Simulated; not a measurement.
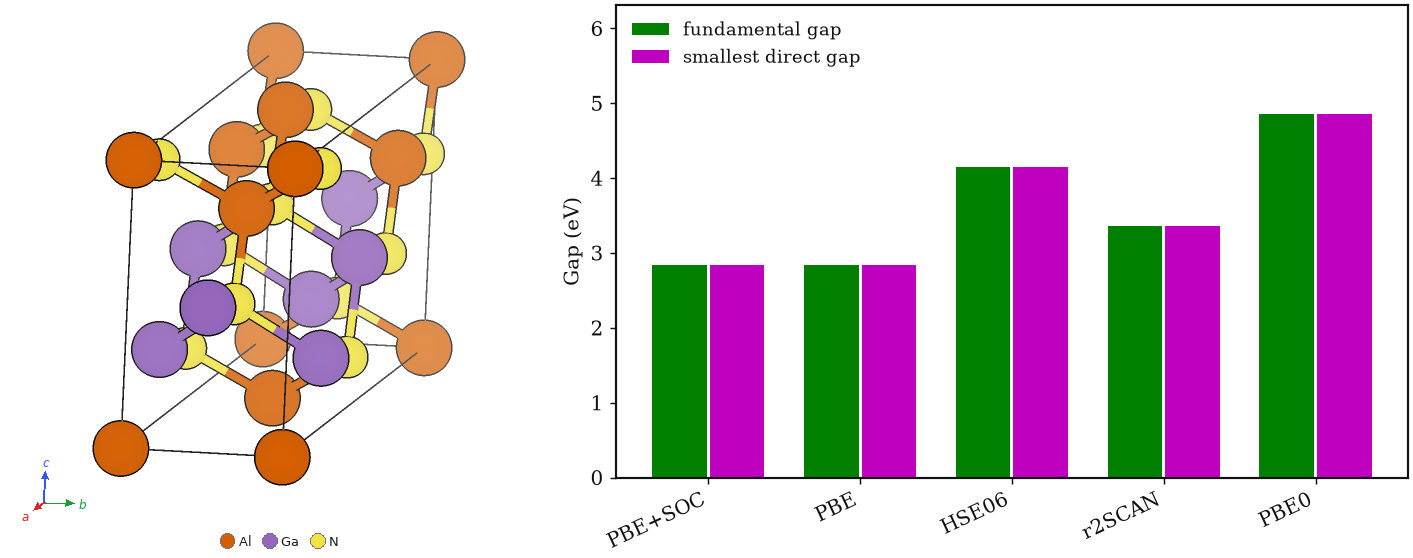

Gaps of AlGaN$_{2}$, space group Cm, 8 atoms in the cell, at several levels of theory on one cell (plane waves and PAW; edges over the mesh and the special points).

How does the gap depend on the level, and does its kind change?

In rising order: PBE+SOC 2.84 eV, PBE 2.84 eV, r2SCAN 3.36 eV, HSE06 4.15 eV and PBE0 4.86 eV. It is direct at every level.

Cost: 5 timed runs behind this (inputs of 8 atoms) took 13 s to 3.5 min of wall time each (median 85 s), on 4 threads of Arm Neoverse V1. The hosts were shared with other jobs. The program was a development build.
